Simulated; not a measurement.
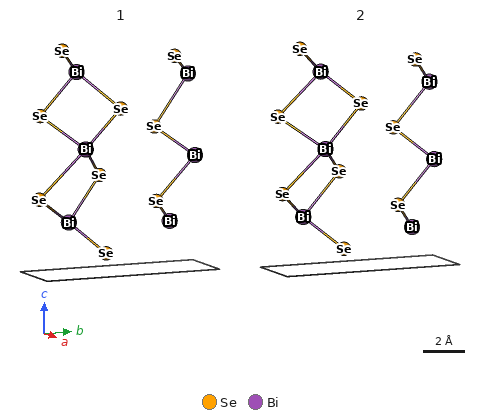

Two geometries of a slab of composition Bi2Se3 (cut from the R-3m phase), drawn at one scale. One is the start of a relaxation, the other its converged end. Style: ball-and-stick. Shown: the cell of the calculation, outlined in the plane, without the vacuum, slightly off an axis.

The calculation used DFT PBE+D3(BJ), scalar-relativistic, plane waves, PAW. Settings: plane-wave cutoff 420 eV; k-point mesh 9 × 4 × 1; occupations gaussian; smearing width 0.05 eV; no spin polarisation; dipole correction; atoms relaxed in a fixed cell; force threshold 0.02 eV/Å; at most 60 steps.

Which geometry has the lower energy?

Answer. Structure 1 is the relaxed one. The slab is the (1 0 1) face of Bi2Se3. The atom that moves furthest relative to the structure's centre is a Bi atom (0.41 Å at 11° to the normal (+c side)). Largest moves by element: Bi 0.41 Å, Se 0.32 Å. The lattice vectors keep their values. Some distances before and after: Bi–Se 3.069 → 2.664 Å, Bi–Se 3.069 → 3.375 Å, Bi–Se 3.069 → 2.810 Å, Bi–Se 3.069 → 2.850 Å. Among the angles between lasting bonds that change: Se–Bi–Se 174.5° → 158.4°, Se–Bi–Se 91.0° → 100.4°, Se–Bi–Se 84.9° → 93.3°. The energy falls by 1.407 eV per cell of the calculation in 8 accepted moves (9 points after the start). The largest force component goes from 1.7 to 0.017 eV/Å. The line search rejected the trial step at point 7 of the run, counted from 0. The run took 8 min on 8 threads of Arm Neoverse V2, on a shared host, peak memory 5.7 GiB.
